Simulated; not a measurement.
**C(111) with SH on 25 % of the top atoms and H on the rest: bands and core levels**

Wanted: the XPS lines and the band structure of C(111) with SH on 25 % of the top atoms and H on the rest.

Calculated with an electronic-structure code; DFT, PBE, plane-wave PAW, default files, scalar-relativistic.

### Step 1. The starting structure

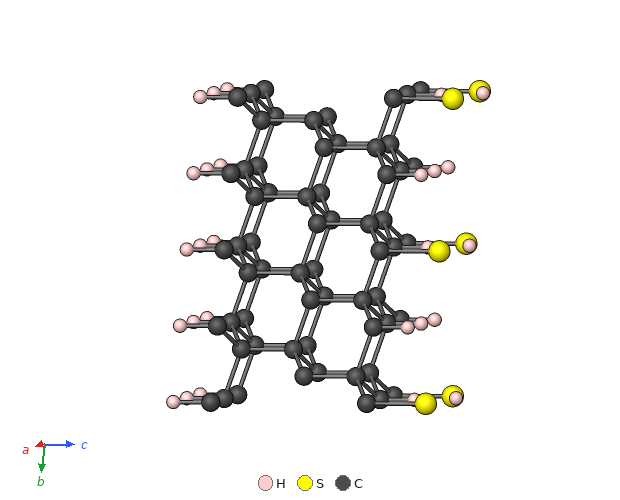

The cell as given, from the side, with the c axis across the page (hydrogen pink, sulfur yellow, carbon dark grey). 1×2×1 cells are drawn. Some periodic images of atoms are drawn too.

The cell holds 33 atoms: 8 H, 1 S and 24 C. Its edges and angles: a = 5.044 Å, b = 5.044 Å, c = 21.804 Å, α = 90.0°, β = 90.0°, γ = 60.0°. It derives from C. How the cell was made: terminated face; group: SH; share of top atoms: 0.25; rest: H; oxygen in back bonds: 0; lower face: H. Regions: ad, 5 atoms (1 S and 4 H); L1, 4 atoms (4 C); L2, 4 atoms (4 C); L3, 4 atoms (4 C); mid, 4 atoms (4 C); rest, 12 atoms (8 C and 4 H). Vacuum lies along c.

### Step 2. Relaxing the atoms

The cut or typed positions aren't at rest, and spectra shift with geometry, so the relaxation comes first. 12 atoms are held to stand for the bulk. A dipole correction cancels the field between unlike faces.

input.yaml reads:

```yaml
crystal:
  lattice:
    - [5.044499777, 0.0, 0.0]
    - [2.5222498885, 4.3686649563, 0.0]
    - [0.0, 0.0, 21.8036689229]
  atoms:
    - { symbol: H, position: [0.257706424, 0.0, 0.678953115] }
    - { symbol: S, position: [0.0, 0.0, 0.665193962] }
    - { symbol: H, position: [0.5, 0.0, 0.63125472] }
    - { symbol: H, position: [0.0, 0.5, 0.63125472] }
    - { symbol: H, position: [0.5, 0.5, 0.63125472] }
    - { symbol: C, position: [0.0, 0.0, 0.584473602] }
    - { symbol: C, position: [0.5, 0.0, 0.584473602] }
    - { symbol: C, position: [0.0, 0.5, 0.584473602] }
    - { symbol: C, position: [0.5, 0.5, 0.584473602] }
    - { symbol: C, position: [0.833333333, 0.333333333, 0.560860508] }
    - { symbol: C, position: [0.333333333, 0.333333333, 0.560860508] }
    - { symbol: C, position: [0.833333333, 0.833333333, 0.560860508] }
    - { symbol: C, position: [0.333333333, 0.833333333, 0.560860508] }
    - { symbol: C, position: [0.833333333, 0.333333333, 0.490021223] }
    - { symbol: C, position: [0.333333333, 0.333333333, 0.490021223] }
    - { symbol: C, position: [0.833333333, 0.833333333, 0.490021223] }
    - { symbol: C, position: [0.333333333, 0.833333333, 0.490021223] }
    - { symbol: C, position: [0.166666667, 0.166666667, 0.466408128] }
    - { symbol: C, position: [0.666666667, 0.166666667, 0.466408128] }
    - { symbol: C, position: [0.166666667, 0.666666667, 0.466408128] }
    - { symbol: C, position: [0.666666667, 0.666666667, 0.466408128] }
    - { symbol: C, position: [0.166666667, 0.166666667, 0.395568844] }
    - { symbol: C, position: [0.666666667, 0.166666667, 0.395568844] }
    - { symbol: C, position: [0.166666667, 0.666666667, 0.395568844] }
    - { symbol: C, position: [0.666666667, 0.666666667, 0.395568844] }
    - { symbol: C, position: [0.0, 0.0, 0.371955749] }
    - { symbol: C, position: [0.5, 0.0, 0.371955749] }
    - { symbol: C, position: [0.0, 0.5, 0.371955749] }
    - { symbol: C, position: [0.5, 0.5, 0.371955749] }
    - { symbol: H, position: [0.0, 0.0, 0.321046885] }
    - { symbol: H, position: [0.5, 0.0, 0.321046885] }
    - { symbol: H, position: [0.0, 0.5, 0.321046885] }
    - { symbol: H, position: [0.5, 0.5, 0.321046885] }
kpoints:
  mp_grid: { grid: [6, 6, 1] }
scf:
  occupations: { method: fermi_dirac, width: 0.02 }
  n_extra_bands: 23
hamiltonian:
  xc: pbe
  pseudopotentials: { kind: paw }
output:
  forces: true
  write_potential: true
  volumetric_format: []
efield:
  axis: 3
  dipole_correction: true
relax:
  f_tol: 0.03
  max_steps: 70
  constraints: [{ sites: [21, 22, 23, 24, 25, 26, 27, 28, 29, 30, 31, 32] }]
```

The run is started by

```console
$ dft run input.yaml --threads 4 --pin off --max-ram 11264MiB --backend cpu --events-out ev --progress --plain --runs-dir out
```

Numbers of over 12 decimals in the logs are rounded to 6 here.

Log:

```text
scf.n_extra_bands = 23 over 55 filled bands (N_el = 110.0): the run solves 78 bands
Engine: dft, aarch64-unknown-linux-gnu
Pseudopotentials: kind: paw
Pseudopotential: H, paw, valence charge 1, recommended cutoff 420 eV (normal), H.paw
Pseudopotential: S, paw, valence charge 6, recommended cutoff 420 eV (normal), S.paw
Pseudopotential: C, paw, valence charge 4, recommended cutoff 420 eV (normal), C.paw
Functional definition: PBE
  parameter kappa = 0.804
  parameter beta = 0.066725
  exchange = pbe_x(kappa = kappa, mu = beta*pi^2/3)
  correlation = pbe_c(beta = beta)
Crystal: 33 atoms, lattice volume = 480.503 Å³
Basis set: ecut = 420 eV, 9499 PW (Γ), exchange–correlation on 72×72×300 points (8 copies of the dense FFT grid, shifted against one another)
Bands: 78, of which v1, the nominal top of the filled ones, is band 55 counted from 1 (54 counted from 0)
Symmetry: 1 space group operations
Space group: P1 (ITA 1), of the structure as read, at distance tolerance 7.8e-5 Å
k-points: 20 of 36 (time reversal used)
Non-local potential: H, projectors of the file, l = 0: 2, l = 1: 1
Non-local potential: S, projectors of the file, l = 0: 2, l = 1: 2, l = 2: 2
Non-local potential: C, projectors of the file, l = 0: 2, l = 1: 2, l = 2: 1
PAW form: soft (Blöchl's): semilocal exchange-correlation on the pseudo side does not see the compensation charge
PAW one-centre angular grid: H, 110 points (default); XC on 64 Gauss nodes
PAW one-centre angular grid: S, 110 points (default); XC on 64 Gauss nodes
PAW one-centre angular grid: C, 110 points (default); XC on 64 Gauss nodes
Initial density: superposition of atomic densities (neutral atoms: chi_scale 0, normalization atom), corrected by the library's trained network
Initial wavefunctions: pseudopotential atomic-orbital guess
Functional: x = pbe(κ = 0.804, μ = 0.219515), c = pbe(β = 0.066725)
SCF iter   1: F=—  HF=-7049.682520 eV  |F-HF|=—  |Δ(HF+E_count)|=         —  Δρ=3.34e-3  dr2=1.45e-1  ethr=1.77e-3  p=0.028 e·Å  D=1.04e-2 V/Å  ΔV_dip=-0.23 eV  dr2_dipole=5.15e-2  V_vac-E_F(+/−)=2.84/3.06 eV  ⟨swp⟩=16.4  Hψ=13179  notcnv=0  defer=166
efield: sawtooth ramp at fractional position 0.9500 (placed from the atoms, in the widest stretch of the axis that holds none; the zero of the levels goes with the place), width 0.1000; the density the first Hamiltonian is built on has a dipole p = 0.028 e·Å; the dipole correction subtracts the counter field D = 1.04e-2 V/Å, which shifts the + side's vacuum level by -0.23 eV against the − side's; the planar-averaged density in the ramp window peaks in size at 1.3e-4 e/Å³
preconditioner: auto → Resta (q_TF=auto, 2.134 Å⁻¹)  ε∞=2.4  [insulator: Δε(μ)=3.130 eV  Ē_g=14.908 eV  σ=0.020 eV  W_gap=1.00  n_scr=80 (ndim 8)  ℏωp=17.8 eV  f_vac=0.558  D(μ)=0.00/eV (n_scr^D=0)  ε∞_Penn≈2.4  vacuum switching on, ρ_ref=1.6e-2 e/Å³]
SCF iter   2: F=—  HF=-7049.653262 eV  |F-HF|=—  |Δ(HF+E_count)|=   2.93e-2  Δρ=2.26e-3  dr2=2.03e-2  ethr=1.32e-4  p=-0.097 e·Å  D=-3.66e-2 V/Å  ΔV_dip=0.80 eV  dr2_dipole=3.82e-4  V_vac-E_F(+/−)=3.26/2.46 eV  ⟨swp⟩=3.4  Hψ=2568  notcnv=0  defer=365
SCF iter   3: F=—  HF=-7049.653963 eV  |F-HF|=—  |Δ(HF+E_count)|=   7.02e-4  Δρ=1.11e-3  dr2=4.42e-3  ethr=1.85e-5  p=-0.094 e·Å  D=-3.52e-2 V/Å  ΔV_dip=0.77 eV  dr2_dipole=2.95e-4  V_vac-E_F(+/−)=3.15/2.39 eV  ⟨swp⟩=3.0  Hψ=2225  notcnv=0  defer=365
SCF iter   4: F=—  HF=-7049.655224 eV  |F-HF|=—  |Δ(HF+E_count)|=   1.26e-3  Δρ=1.70e-4  dr2=2.97e-4  ethr=4.02e-6  p=-0.114 e·Å  D=-4.31e-2 V/Å  ΔV_dip=0.94 eV  dr2_dipole=1.48e-5  V_vac-E_F(+/−)=3.18/2.24 eV  ⟨swp⟩=3.9  Hψ=2543  notcnv=0  defer=365
iter 5 did not close the SCF: its close was put off for the readings that it lacked (scf_convergence_deferred on its scf_iter line)
SCF iter   5: F=-7049.655217 eV  HF=-7049.655206 eV  |F-HF|=1.07e-5  |Δ(HF+E_count)|=   1.78e-5  Δρ=6.90e-5  dr2=2.09e-5  ethr=2.70e-7  p=-0.113 e·Å  D=-4.27e-2 V/Å  ΔV_dip=0.93 eV  dr2_dipole=9.12e-7  V_vac-E_F(+/−)=3.16/2.23 eV  ⟨swp⟩=2.1  Hψ=2501  notcnv=0  defer=365
SCF iter   6: F=-7049.655222 eV  HF=-7049.655224 eV  |F-HF|=2.13e-6  |Δ(HF+E_count)|=   1.80e-5  Δρ=2.72e-5  dr2=4.42e-6  ethr=1.90e-8  p=-0.114 e·Å  D=-4.30e-2 V/Å  ΔV_dip=0.94 eV  dr2_dipole=1.25e-7  V_vac-E_F(+/−)=3.17/2.23 eV  ⟨swp⟩=10.8  Hψ=14139  notcnv=0
SCF 1 converged in 6 iterations: F = -7049.655222 eV  dr2 = 4.42e-6
  greatest PAW one-centre occupation: 0.860 electrons in one spin orbital (limit 2), on the S atom at site 1 (counted from 0), in its partial waves of l = 0
relax step   1: F+E_penalty+E_count = -7049.65522182 eV  Δ(F+E_penalty+E_count) = +0.000e0 eV  max|allowed force component| = 4.085e0 eV/Å  Δτ_max = 0.0000 Å  (6 SCF iters, dr2 threshold 2.25e-5 eV, accepted)
Initial density: handed on by an earlier stage of this run
Initial wavefunctions: those handed on with the density
iter 1 solved again at ethr=1.73e-4 eV; its pass at ethr=3.10e-3 eV (dr2=1.90e-1 eV) is discarded
SCF iter   1: F=—  HF=-7050.194324 eV  |F-HF|=—  |Δ(HF+E_count)|=         —  Δρ=8.61e-3  dr2=1.82e-1  ethr=1.73e-4  p=-0.114 e·Å  D=-4.30e-2 V/Å  ΔV_dip=0.94 eV  dr2_dipole=3.64e-4  V_vac-E_F(+/−)=3.17/2.23 eV  ⟨swp⟩=2.0  Hψ=6478  notcnv=0  defer=374
efield: sawtooth ramp at fractional position 0.9500 (handed on by an earlier solve), width 0.1000; the density the first Hamiltonian is built on has a dipole p = -0.114 e·Å; the dipole correction subtracts the counter field D = -4.30e-2 V/Å, which shifts the + side's vacuum level by +0.94 eV against the − side's; the planar-averaged density in the ramp window peaks in size at 7.2e-7 e/Å³
preconditioner: auto → Resta (q_TF=auto, 2.134 Å⁻¹)  ε∞=2.4  [insulator: Δε(μ)=2.862 eV  Ē_g=14.765 eV  σ=0.020 eV  W_gap=1.00  n_scr=80 (ndim 8)  ℏωp=17.8 eV  f_vac=0.560  D(μ)=0.00/eV (n_scr^D=0)  ε∞_Penn≈2.4  vacuum switching on, ρ_ref=1.6e-2 e/Å³]
SCF iter   2: F=—  HF=-7050.163854 eV  |F-HF|=—  |Δ(HF+E_count)|=   3.05e-2  Δρ=4.24e-3  dr2=3.74e-2  ethr=1.65e-4  p=-0.104 e·Å  D=-3.92e-2 V/Å  ΔV_dip=0.86 eV  dr2_dipole=1.43e-4  V_vac-E_F(+/−)=3.10/2.25 eV  ⟨swp⟩=2.4  Hψ=1863  notcnv=0  defer=374
SCF iter   3: F=—  HF=-7050.161611 eV  |F-HF|=—  |Δ(HF+E_count)|=   2.24e-3  Δρ=7.56e-4  dr2=2.53e-3  ethr=3.40e-5  p=-0.117 e·Å  D=-4.41e-2 V/Å  ΔV_dip=0.96 eV  dr2_dipole=3.78e-4  V_vac-E_F(+/−)=3.19/2.23 eV  ⟨swp⟩=3.0  Hψ=2464  notcnv=0  defer=374
[...]
SCF iter   2: F=—  HF=-7050.273369 eV  |F-HF|=—  |Δ(HF+E_count)|=   3.96e-6  Δρ=1.30e-5  dr2=5.39e-7  ethr=4.84e-9  p=-0.133 e·Å  D=-5.02e-2 V/Å  ΔV_dip=1.10 eV  dr2_dipole=8.48e-8  V_vac-E_F(+/−)=3.35/2.26 eV  ⟨swp⟩=2.0  Hψ=1841  notcnv=0  defer=359
SCF iter   3: F=—  HF=-7050.273369 eV  |F-HF|=—  |Δ(HF+E_count)|=   2.06e-8  Δρ=7.43e-6  dr2=1.24e-7  ethr=9.09e-11  p=-0.133 e·Å  D=-5.02e-2 V/Å  ΔV_dip=1.09 eV  dr2_dipole=1.21e-9  V_vac-E_F(+/−)=3.35/2.26 eV  ⟨swp⟩=10.6  Hψ=11482  notcnv=0
SCF iter   4: F=-7050.273369 eV  HF=-7050.273369 eV  |F-HF|=1.14e-8  |Δ(HF+E_count)|=   4.45e-8  Δρ=2.56e-6  dr2=2.73e-8  ethr=9.09e-11  p=-0.133 e·Å  D=-5.02e-2 V/Å  ΔV_dip=1.09 eV  dr2_dipole=1.75e-9  V_vac-E_F(+/−)=3.35/2.26 eV  ⟨swp⟩=9.8  Hψ=10322  notcnv=0
SCF 16 converged in 4 iterations: F = -7050.273369 eV  dr2 = 2.73e-8
relax step  16: F+E_penalty+E_count = -7050.27336885 eV  Δ(F+E_penalty+E_count) = -3.714e-6 eV  max|allowed force component| = 1.825e-2 eV/Å  Δτ_max = 0.0000 Å  (4 SCF iters, accepted)
NSCF: frozen V_eff on 20 k-points
the band table was solved once a step of the walk had ended and its energy, with any forces and stress, was formed, with the checks that follow a solve (12063 applications of the Hamiltonian). They found nothing against the state; the energy, forces and stress were not computed again (output.eigenvalues in the input reference)
WARN: The output density's exchange-correlation potential varies sharply where the density is thin. Do not read a vacuum level from v_tot or v_xc, or from such a field of the output density. On a cell that repeats whose density bears no net charge and no dipole along the vacuum's axis use v_es (v_loc + v_h of the components); under efield.dipole_correction with no amplitude use v_es + v_field, which holds any externa [...]
SCF converged after 4 iterations
Free energy (F): -7050.273369 eV
Harris-Foulkes:  -7050.273369 eV  (|F-HF|=1.14e-8)
Internal energy: -7050.273369 eV  (E = F + TS)
E sigma→0 (E₀):  -7050.273369 eV
Fermi energy:    2.749906 eV
Dipole field:    D = -0.050151 V/Å  (p = -0.133173 e·Å, saw-weighted, corrected)
Work function:   Φ+ = 3.3493 eV   Φ− = 2.2557 eV
Levels:          The Fermi level and band energies are counted from a zero that moves with the ramp; work functions are not
--- Per-component energies (eV) ---
  E_band       = -756.103512
  E_kinetic    = 2426.625844
  E_local      = -81723.975679  (includes V_loc(G=0)·N_el)
  E_nonlocal   = 682.745484
  E_hartree    = 39829.662475
  E_xc         = -1336.551126
  E_vxc        = -1629.060807  (∫ρ·V_xc dr)
  E_paw        = -2986.185720  (= ΣΔE_a)
  E_vpaw       = -170.471467  (= ΣTr[D̂ρ^β])
  E_aug_tail   = -0.010413  (compensation charges beyond the density's cutoff)
  E_efield     = 0.003339  (sawtooth field / dipole correction)
  E_vefield    = -1.291985  (∫n·V_field dr)
  E_ewald      = 36057.412427
  E_smearing   = -0.000000  (= −TS)
  E_closure    = 0.000000  (closes the sum)
  Σ components = -7050.273369   (vs F -7050.273369, Δ=0.00e0)
--- Forces (eV/Å), atoms counted from 1 ---
  atom   1  H     -0.00062305     0.00030435     0.00283678
  atom   2  S     -0.00103457    -0.00143448    -0.00281118
  atom   3  H     -0.00156926     0.00079959    -0.00114102
  atom   4  H      0.00042842    -0.00014250     0.00097528
  atom   5  H     -0.00047639    -0.00003693     0.00075728
  atom   6  C     -0.00463199     0.00735956    -0.00643664
  atom   7  C      0.00779851    -0.01043694    -0.00349187
  atom   8  C     -0.01065370     0.00160689     0.00422656
  atom   9  C      0.00433687     0.00101614     0.00994998
  atom  10  C      0.00318863    -0.00474183    -0.00944894
  atom  11  C     -0.00255081     0.00621687    -0.00460625
  atom  12  C      0.01825361    -0.00193416     0.01440137
  atom  13  C     -0.01192723     0.00491718    -0.00432502
  atom  14  C      0.00158271     0.00323357    -0.01018200
  atom  15  C     -0.00060119    -0.00881521    -0.00352146
  atom  16  C     -0.00811703     0.00352401     0.00709680
  atom  17  C      0.00987461     0.00312633    -0.00161662
  atom  18  C     -0.00112186    -0.00003472     0.00235211
  atom  19  C      0.00058149     0.00092050     0.00017860
  atom  20  C      0.00147708     0.00153074     0.00490679
  atom  21  C      0.00162629     0.00233968    -0.00221804
  atom  22  C     -0.01863173    -0.03895307    -0.91683448
  atom  23  C      0.02101517    -0.01198838    -0.94818963
  atom  24  C      0.02365504     0.03080308    -0.92124663
  atom  25  C     -0.03155414     0.01180248    -0.78253452
  atom  26  C     -0.00049957     0.00050212     0.74598217
  atom  27  C      0.00019889     0.00350722     0.78402879
  atom  28  C      0.00325341    -0.00216083     0.81033175
  atom  29  C     -0.00269864    -0.00209783     0.78145924
  atom  30  H      0.00024897    -0.00046063     0.10983304
  atom  31  H     -0.00003892    -0.00364149     0.11219111
  atom  32  H     -0.00348811     0.00182589     0.11495233
  atom  33  H      0.00267352     0.00150455     0.11199493
  max |Σ_I F_I| component: 1.49e-4 eV/Å
--- Band table (eV; the first three rows and the last of 20) ---
  k-point 0: bands = [... 51 lower, 0.2459, 0.3025, 1.2997, 1.3090, 4.1811, 4.7294, 5.2779, 5.7262, ... 19 higher]
  k-point 1: bands = [... 51 lower, -0.0697, 0.1204, 0.6076, 1.0432, 4.3532, 4.9060, 5.2888, 5.9077, ... 19 higher]
  k-point 2: bands = [... 51 lower, -0.8051, -0.3656, 0.2745, 0.4055, 4.8477, 5.1975, 5.3667, 6.4001, ... 19 higher]
  k-point 19: bands = [... 51 lower, -0.6547, -0.4134, -0.3555, 0.3175, 5.1835, 5.5336, 5.6154, 5.6370, ... 19 higher]
--- Relaxed structure (16 steps of the walk, 15 accepted, 0 SCFs on fresh bases) ---
  F+E_penalty+E_count = -7050.27336885 eV   max|allowed force component| = 1.825e-2 eV/Å
  atoms:
    - { symbol: H, position: [0.274707, -0.138305, 0.684931] }
    - { symbol: S, position: [-0.027604, 0.013847, 0.672164] }
    - { symbol: H, position: [0.504245, 0.00197465, 0.633889] }
    - { symbol: H, position: [-1.455951107354192e-5, 0.500070, 0.633834] }
    - { symbol: H, position: [0.504165, 0.493658, 0.633878] }
    - { symbol: C, position: [-0.000447794, 9.17117163067036e-5, 0.585237] }
    - { symbol: C, position: [0.500618, 0.000377689, 0.583348] }
    - { symbol: C, position: [0.000432238, 0.499757, 0.583344] }
    - { symbol: C, position: [0.500707, 0.498803, 0.583337] }
    - { symbol: C, position: [0.833795, 0.333432, 0.561368] }
    - { symbol: C, position: [0.333349, 0.333251, 0.560703] }
    - { symbol: C, position: [0.833668, 0.832653, 0.561325] }
    - { symbol: C, position: [0.333806, 0.833011, 0.562093] }
    - { symbol: C, position: [0.833983, 0.331983, 0.490092] }
    - { symbol: C, position: [0.333489, 0.333221, 0.489860] }
    - { symbol: C, position: [0.833979, 0.833878, 0.490059] }
    - { symbol: C, position: [0.331856, 0.833976, 0.490302] }
    - { symbol: C, position: [0.166658, 0.166552, 0.466429] }
    - { symbol: C, position: [0.666788, 0.166551, 0.466343] }
    - { symbol: C, position: [0.166647, 0.666677, 0.466419] }
    - { symbol: C, position: [0.666587, 0.666618, 0.466806] }
    - { symbol: C, position: [0.166667, 0.166667, 0.395568844] }
    - { symbol: C, position: [0.666666667, 0.166667, 0.395568844] }
    - { symbol: C, position: [0.166667, 0.666666667, 0.395568844] }
    - { symbol: C, position: [0.666667, 0.666666667, 0.395568844] }
    - { symbol: C, position: [0.0, 0.0, 0.371956] }
    - { symbol: C, position: [0.5, 0.0, 0.371956] }
    - { symbol: C, position: [2.7755575615628914e-17, 0.500000, 0.371956] }
    - { symbol: C, position: [0.5, 0.500000, 0.371956] }
    - { symbol: H, position: [0.0, 0.0, 0.321046885] }
    - { symbol: H, position: [0.5, 0.0, 0.321046885] }
    - { symbol: H, position: [2.7755575615628914e-17, 0.500000, 0.321046885] }
    - { symbol: H, position: [0.5, 0.500000, 0.321046885] }
```

Wall time 3.6 min (4 threads of Arm Neoverse V2, shared host); peak memory 1.3 GiB.

The steps of the relaxation:

```csv
step,energy less that of the first step (eV),largest force component (eV/Å)
1,0.0000,4.0849
2,-0.5061,1.2390
3,-0.5928,0.6958
4,-0.5966,0.2884
5,-0.6091,0.1353
6,-0.6105,0.1163
7,-0.6112,0.1330
8,-0.6125,0.1746
9,-0.6146,0.1392
10,-0.6039,0.6987
11,-0.6162,0.0711
12,-0.6170,0.0375
13,-0.6177,0.0279
14,-0.6178,0.1126
15,-0.6181,0.0179
16,-0.6181,0.0183
```

Relaxation step 10 was tried and not accepted.

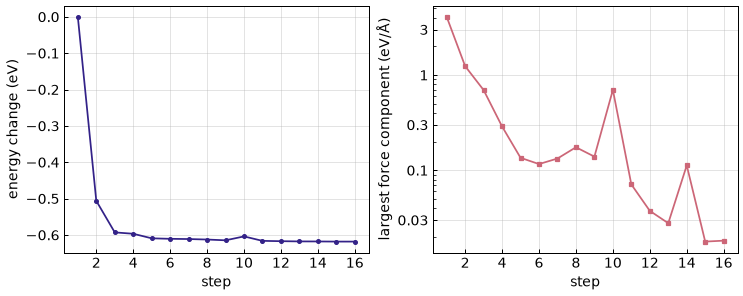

Energy and largest force along the relaxation.

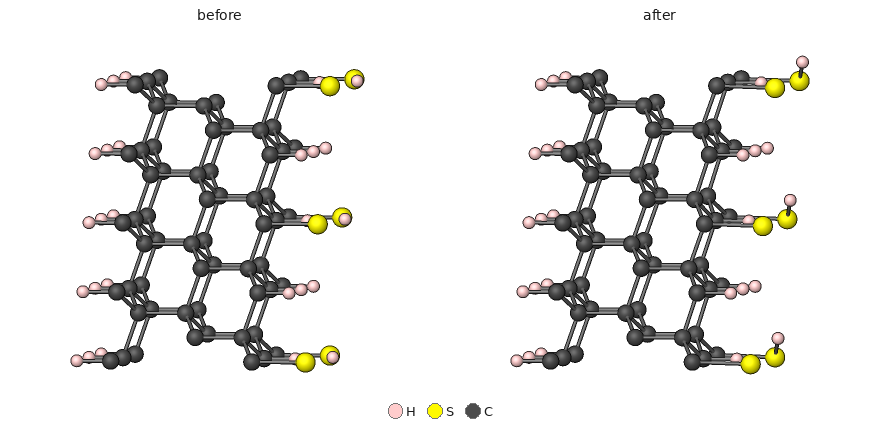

The structure before and after the relaxation, drawn at the same scale.

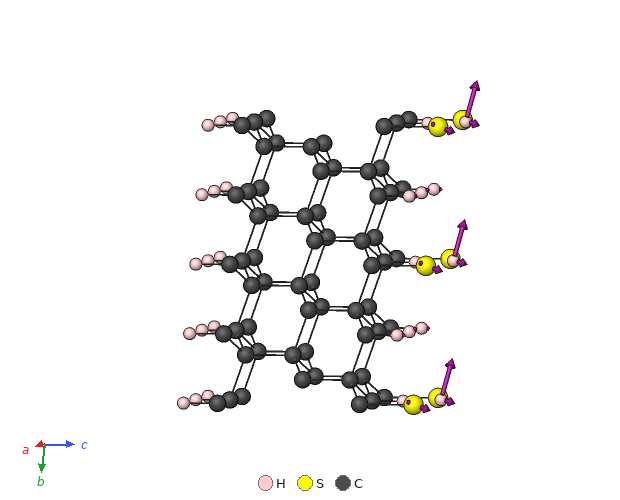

Displacements in the relaxation, exaggerated; the longest in the cell stands for 0.67 Å. 1×2×1 cells are drawn. Some periodic images of atoms are drawn too.

The atoms that moved most (Å):

| atom | dx | dy | dz | length |
| --- | --- | --- | --- | --- |
| H1 | -0.263 | -0.604 | 0.130 | 0.672 |
| S2 | -0.104 | 0.060 | 0.152 | 0.194 |
| H3 | 0.026 | 0.009 | 0.057 | 0.064 |
| H5 | 0.005 | -0.028 | 0.057 | 0.064 |
| H4 | 0.000 | 0.000 | 0.056 | 0.056 |
| C13 | 0.002 | -0.001 | 0.027 | 0.027 |
| C9 | 0.001 | -0.005 | -0.025 | 0.025 |
| C7 | 0.004 | 0.002 | -0.025 | 0.025 |

Numbers from this step:

- free energy: -7050.2734 eV
- Fermi energy: 2.750 eV
- symmetry operations: 1
- gap on the k-mesh: 2.872 eV
- ionisation potential, upper face: 4.791 eV
- upper vacuum level less the lowest empty level (Kohn–Sham affinity): 1.918 eV
- ionisation potential, lower face: 3.696 eV

The relaxation ends 19 meV an atom lower, with a largest force component of 0.018 eV/Å on the free atoms.

[end of part 1 of 3]

[Logs are printed without paths, hosts, clocks, repeated set-up lines and the standing remarks that a program may print on its own settings, such as how far it seeks lower states.]

[Hosts, paths, dates, database ids (printed as entryN), source tags and the programs' standing remarks are cut or masked in the printed files.]

[Maps of the electrostatic potential energy from the program leave out the sawtooth potential of an applied field or a dipole correction, so their vacuum need not be flat; work functions include it.]
